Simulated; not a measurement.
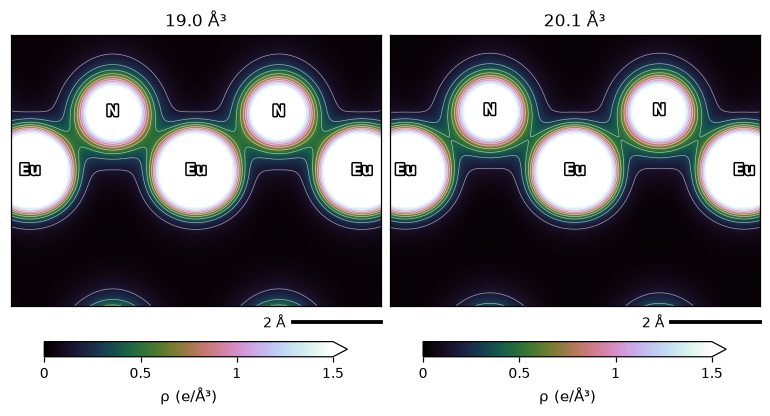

EuN. The valence charge density (pseudo) of cells scaled evenly to different volumes (given per atom above each panel), on the (101̄) plane of each (indices in the axes of the cell below), at one length scale and on one colour scale.

No Hubbard U on the f states and no spin–orbit coupling; spin-polarised.

Computed with DFT, PBE, PAW with the program's default frozen-core files, scalar-relativistic.

Core electrons are frozen (PAW), and the valence fields are smoothed inside the atomic spheres.

The largest cell:

```
Eu N
1.0
     0.00000    2.72094    2.72094
     2.72094    0.00000    2.72094
     2.72094    2.72094    0.00000
Eu N
1 1
Direct
  0.00000 0.00000 0.00000
  0.25000 0.25000 0.25000
```

| volume (Å³/atom) | Eu–N contact in the plane (Å) | ρ at its midpoint (e/Å³) | pressure (GPa) | largest moment (μB) | 
| --- | --- | --- | --- | --- |
| 18.97 | 2.310 | 0.530 | 2.7 | 6.05 | 
| 19.56 | 2.333 | ? | ? | ? | 
| 20.14 | 2.356 | 0.479 | −2.3 | 6.10 | 

What values belong in the row with question marks?

Answer. Over the known rows ln ρ falls by 2.20 per Å of Eu–N distance (the line through the two), which gives 0.504 e/Å³ at 2.333 Å; the calculation gives 0.504 e/Å³. For the pressure, a straight line in volume between the neighbouring rows gives 0.2 GPa; the calculation gives 0.0. For the largest moment, a straight line in volume between the neighbouring rows gives 6.08 μB; the calculation gives 6.08.

Time and hardware: 3 timed runs behind this (inputs of 2 atoms) needed 15 to 32 s of wall time each, on one thread (processor not recorded). Launch command: `dft run input.yaml --threads 1 --pin off --max-ram 3072MiB --backend cpu --events-out ev --progress --plain --runs-dir out`. The program was a development build.
